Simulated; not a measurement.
## Single-point calculation of Sn2Ge

System: Sn2Ge (Fm-3m, 3 atoms in the cell).
Method: DFT PBEsol, scalar-relativistic, plane waves, PAW, no spin polarisation.

Figures and captions count atoms from 1; the log counts them from 0 in places.

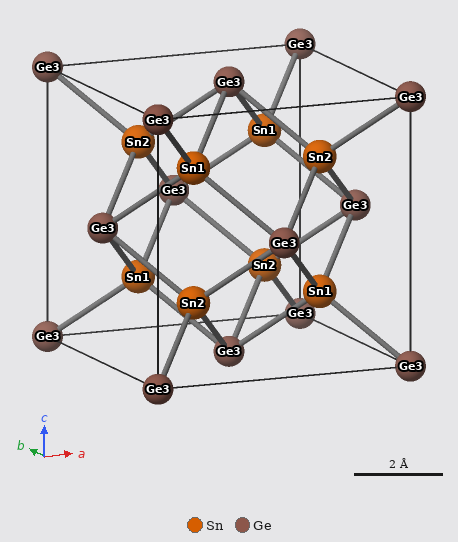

Figure 1. The input geometry (ball-and-stick view of the cell 4 times as large as that of the calculation, set on its symmetry axes, seen slightly off an axis; atoms are numbered from 1 in the order of the input). An atom can appear more than once, as a periodic image. Near neighbours in the periodic cell (some may lie outside the picture): Sn has 4 Ge at 2.72 Å; Ge has 8 Sn at 2.72 Å.

**Key numbers**

| quantity | value |
| --- | --- |
| outcome | converged |
| space group (tolerance 0.01 Å) | Fm-3m (225) |
| electrons treated | 42 |
| free energy | −16151.4292 eV |
| Fermi energy | 13.173 eV |
| gap on the k-point mesh | none (metallic) |
| pressure | 24.41 GPa |
| largest force (length of the vector) | under 0.001 eV/Å |
| hardware | 2 threads of Intel Xeon @ 2.70GHz, 189 GiB of memory available, shared host |
| wall time | 1.2 s (CPU time 2 s) |
| peak memory | 0.36 GiB |

**Remarks**

The cell is under a pressure of 24 GPa at this level, so it is not at its volume of zero pressure.

**Input**
```yaml
crystal:
  lattice:
    - [0.0, 3.1429694073, 3.1429694073]
    - [3.1429694073, 0.0, 3.1429694073]
    - [3.1429694073, 3.1429694073, 0.0]
  atoms:
    - { symbol: Sn, position: [0.75, 0.75, 0.75] }
    - { symbol: Sn, position: [0.25, 0.25, 0.25] }
    - { symbol: Ge, position: [0.0, 0.0, 0.0] }
basis:
  ecutwfc: 420
kpoints:
  mp_grid: { grid: [6, 6, 6] }
hamiltonian:
  xc: pbesol
scf:
  occupations: { method: gaussian, width: 0.1 }
output:
  forces: true
  stress: true
  eigenvalues: true
```

Run as:
```bash
dft run input.yaml --threads 2 --pin off --max-ram 6144MiB --backend cpu --events-out ev --progress --plain --runs-dir out
```

**Log**
```
Engine: dft, x86_64-unknown-linux-gnu
Pseudopotentials: kind: paw
Pseudopotential: Sn, paw, valence charge 14, recommended cutoff 420 eV (normal), Sn.paw
Pseudopotential: Ge, paw, valence charge 14, recommended cutoff 420 eV (normal), Ge.paw
Functional definition: PBEsol
  exchange = pbesol_x
  correlation = pbesol_c
Crystal: 3 atoms, lattice volume = 62.094 Å³
Basis set: ecut = 420 eV, 1243 PW (Γ), exchange–correlation on 60×60×60 points (8 copies of the dense FFT grid, shifted against one another)
Bands: 26, of which v1, the nominal top of the filled ones, is band 21 counted from 1 (20 counted from 0)
Symmetry: 48 space group operations
Space group: Fm-3m (ITA 225), of the structure as read, at distance tolerance 4.0e-5 Å
k-points: 16 of 216
Non-local potential: Sn, projectors of the file, l = 0: 2, l = 1: 2, l = 2: 2, l = 3: 2
Non-local potential: Ge, projectors of the file, l = 0: 2, l = 1: 2, l = 2: 3, l = 3: 1
PAW form: soft (Blöchl's): semilocal exchange-correlation on the pseudo side does not see the compensation charge
PAW frozen core: Sn, regenerated for the run's functional, and the local potential with it (the file was generated under x = pbe(κ = 0.804, μ = 0.2195149727645171), c = pbe(β = 0.06672455060314922))
PAW frozen core: Ge, regenerated for the run's functional, and the local potential with it (the file was generated under x = pbe(κ = 0.804, μ = 0.2195149727645171), c = pbe(β = 0.06672455060314922))
PAW one-centre angular grid: Sn, 590 points (default); XC on 64 Gauss nodes
PAW one-centre angular grid: Ge, 590 points (default); XC on 64 Gauss nodes
Initial density: superposition of atomic densities (neutral atoms: chi_scale 0, normalization atom), corrected by the library's trained network
Initial wavefunctions: pseudopotential atomic-orbital guess
Functional: x = pbesol(κ = 0.804, μ = 0.12345679012345678), c = pbesol(β = 0.046)
SCF iter   1: F=—  HF=-16151.433977 eV  |F-HF|=—  |Δ(HF+E_count)|=         —  Δρ=3.41e-3  dr2=4.63e-3  ethr=1.77e-3  ⟨swp⟩=5.8  Hψ=1828  notcnv=0
preconditioner: auto → none  [insulator: Δε(μ)=0.294 eV  Ē_g=21.239 eV  σ=0.100 eV  W_gap=0.60  n_scr=14 (ndim 8)  ℏωp=30.5 eV  f_vac=0.007  D(μ)=4.09/eV (n_scr^D=50)  ε∞_Penn≈3.1]
SCF iter   2: F=—  HF=-16151.429375 eV  |F-HF|=—  |Δ(HF+E_count)|=   4.60e-3  Δρ=1.78e-3  dr2=7.18e-4  ethr=1.10e-5  ⟨swp⟩=2.4  Hψ=849  notcnv=0
SCF iter   3: F=—  HF=-16151.429186 eV  |F-HF|=—  |Δ(HF+E_count)|=   1.89e-4  Δρ=4.63e-4  dr2=7.59e-5  ethr=1.71e-6  ⟨swp⟩=2.0  Hψ=745  notcnv=0
SCF iter   4: F=—  HF=-16151.429163 eV  |F-HF|=—  |Δ(HF+E_count)|=   2.34e-5  Δρ=1.41e-4  dr2=4.71e-6  ethr=1.81e-7  ⟨swp⟩=2.0  Hψ=747  notcnv=0
SCF iter   5: F=—  HF=-16151.429163 eV  |F-HF|=—  |Δ(HF+E_count)|=   4.76e-7  Δρ=3.75e-5  dr2=4.78e-7  ethr=1.12e-8  ⟨swp⟩=2.0  Hψ=747  notcnv=0
SCF iter   6: F=-16151.429163 eV  HF=-16151.429163 eV  |F-HF|=1.13e-10  |Δ(HF+E_count)|=   2.12e-7  Δρ=3.41e-6  dr2=4.39e-9  ethr=2.38e-10  ⟨swp⟩=7.9  Hψ=1923  notcnv=0
SCF 1 converged in 6 iterations: F = -16151.429163 eV  dr2 = 4.39e-9
  greatest PAW one-centre occupation: 0.998 electrons in one spin orbital (limit 2), on the Ge atom at site 2 (counted from 0), in its partial waves of l = 2
```

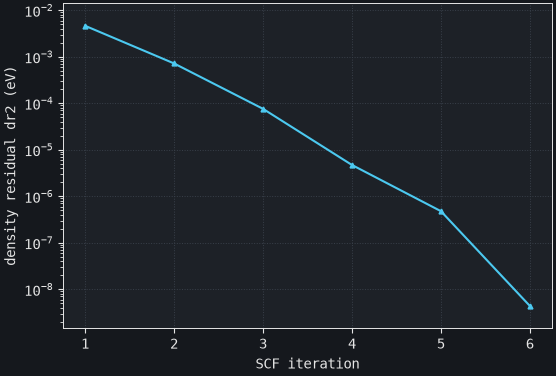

Figure 2. Convergence of the self-consistent field: density residual dr2 against the SCF iteration. The residual falls at every step.

```
SCF converged after 6 iterations
Free energy (F): -16151.429163 eV
Harris-Foulkes:  -16151.429163 eV  (|F-HF|=1.13e-10)
Internal energy: -16151.408670 eV  (E = F + TS)
E sigma→0 (E₀):  -16151.418916 eV
Entropy (-TS):   -0.020494 eV (-6.831 meV/atom)
Fermi energy:    13.173324 eV
--- Per-component energies (eV) ---
  E_band       = -181.572929
  E_kinetic    = 497.350157
  E_local      = -3776.221114  (includes V_loc(G=0)·N_el)
  E_nonlocal   = 357.933063
  E_hartree    = 2010.928629
  E_xc         = -840.512507
  E_vxc        = -267.486933  (∫ρ·V_xc dr)
  E_paw        = -10105.126932  (= ΣΔE_a)
  E_vpaw       = -1015.007688  (= ΣTr[D̂ρ^β])
  E_aug_tail   = 0.000305  (compensation charges beyond the density's cutoff)
  E_ewald      = -4297.247887
  E_core_change = 1.487616  (= ΣΔE_core)
  E_smearing   = -0.020494  (= −TS)
  E_closure    = 0.000000  (closes the sum)
  Σ components = -16151.429163   (vs F -16151.429163, Δ=0.00e0)
--- Forces (eV/Å), atoms counted from 1 ---
  atom   1  Sn    -0.00000000     0.00000000     0.00000000
  atom   2  Sn     0.00000000     0.00000000     0.00000000
  atom   3  Ge    -0.00000000    -0.00000000    -0.00000000
  max |Σ_I F_I| component: 3.24e-17 eV/Å
--- Stress (GPa, compression-positive) ---
       24.410459      -0.000000       0.000000
        0.000000      24.410459      -0.000000
       -0.000000      -0.000000      24.410459
  P = ⅓ Tr σ = 24.4105 GPa (244.105 kbar)
--- Band table (eV; the first three rows and the last of 16) ---
  k-point 0: bands = ["-11.3707", "-11.3707", "-11.3707", "-11.3436", "-11.3436", "-8.3413", "-8.3413", "-8.2547", "-8.2547", "-8.2547", "-8.0288", "-8.0288", "-8.0288", "-7.9005", "-7.9005", "-0.2540", "11.0094", "11.1119", "11.9580", "11.9580", "11.9580", "12.0736", "12.0736", "12.0736", "17.4805", "17.4805"]
  k-point 1: bands = ["-11.3712", "-11.3712", "-11.3708", "-11.3427", "-11.3427", "-8.3148", "-8.3148", "-8.2399", "-8.2365", "-8.2365", "-8.0466", "-8.0409", "-8.0409", "-7.9316", "-7.9316", "0.0651", "8.2536", "10.1291", "11.0598", "11.0598", "12.9809", "13.0271", "13.0271", "15.1729", "16.7942", "16.7942"]
  k-point 2: bands = ["-11.3720", "-11.3720", "-11.3707", "-11.3409", "-11.3409", "-8.2397", "-8.2397", "-8.2026", "-8.1903", "-8.1903", "-8.0902", "-8.0749", "-8.0749", "-8.0159", "-8.0159", "0.9927", "5.4011", "9.4558", "10.5081", "10.5081", "13.1491", "13.1491", "14.1946", "16.4194", "17.5669", "17.5669"]
  k-point 15: bands = ["-11.3724", "-11.3723", "-11.3719", "-11.3407", "-11.3371", "-8.2850", "-8.2560", "-8.2203", "-8.1711", "-8.1277", "-8.1110", "-8.0845", "-8.0556", "-8.0476", "-7.9643", "3.3804", "4.2200", "5.5569", "7.6145", "11.0798", "13.1245", "15.0017", "16.5898", "19.2320", "19.8660", "20.1152"]
```
